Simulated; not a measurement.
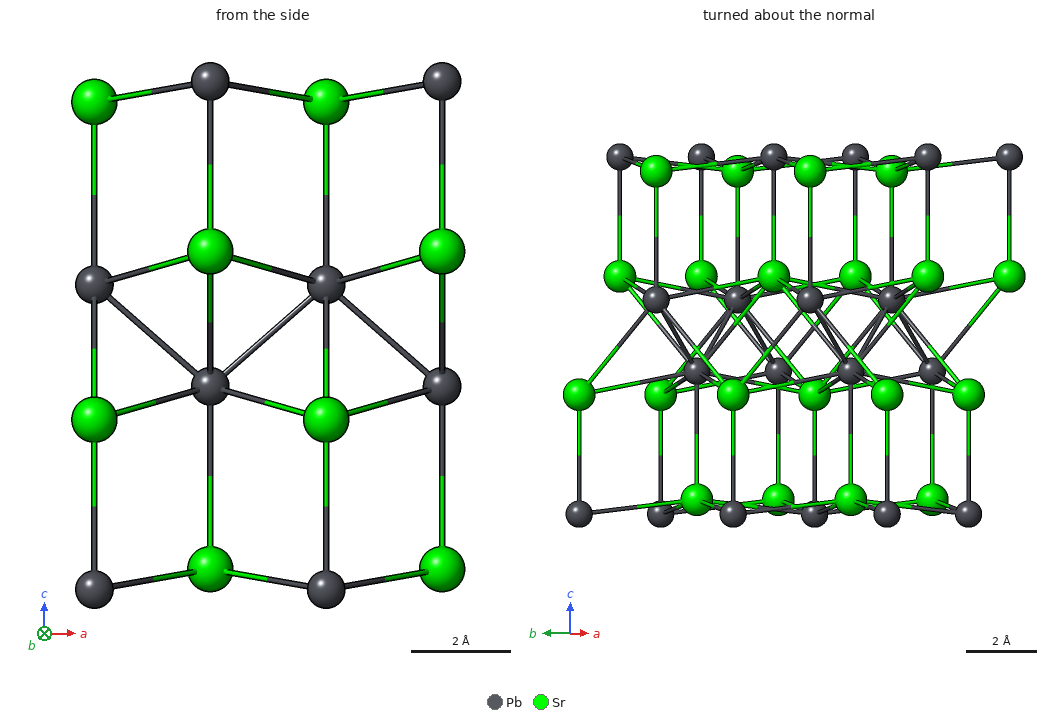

A ball-and-stick picture of a periodic slab, seen from the side and turned about the normal. The surface normal points up in side views; the vacuum is left out. 2×2 cells are drawn in the plane, with atoms at the edges repeated.

The cell holds 4 Sr, 4 Pb. The slab was cut from bulk SrPb (Cmcm).

Q: Read the thickness off the scale bar.

A: About 10 Å from the lowest to the highest atom.

Q: On which plane does the slab lie?

A: (0 1 0).

Theory: DFT PBE, scalar-relativistic, plane waves, PAW. Numerical settings: plane waves up to 420 eV, k-point mesh 8×7×1, Gaussian smearing of 0.1 eV, no spin polarisation.

Q: How large is the work function at the top and at the bottom?

A: 4.12 eV on both faces.

Its origin is a structure type filled with these elements by a generator (whether the compound takes this form wasn't checked); a slab was cut from it. The atoms were relaxed in a fixed cell with the program, DFT PBE, scalar-relativistic, plane waves, PAW.

Run time: the PBE relaxation behind this (8 atoms in its input) needed 3.6 min of wall time on 2 threads of Arm Neoverse V2, with a peak memory of 1 GiB. Command: `dft run input.yaml --threads 2 --pin off --max-ram 5632MiB --backend cpu --events-out ev --progress --plain --runs-dir out`. The host was shared, and the program was a development build.
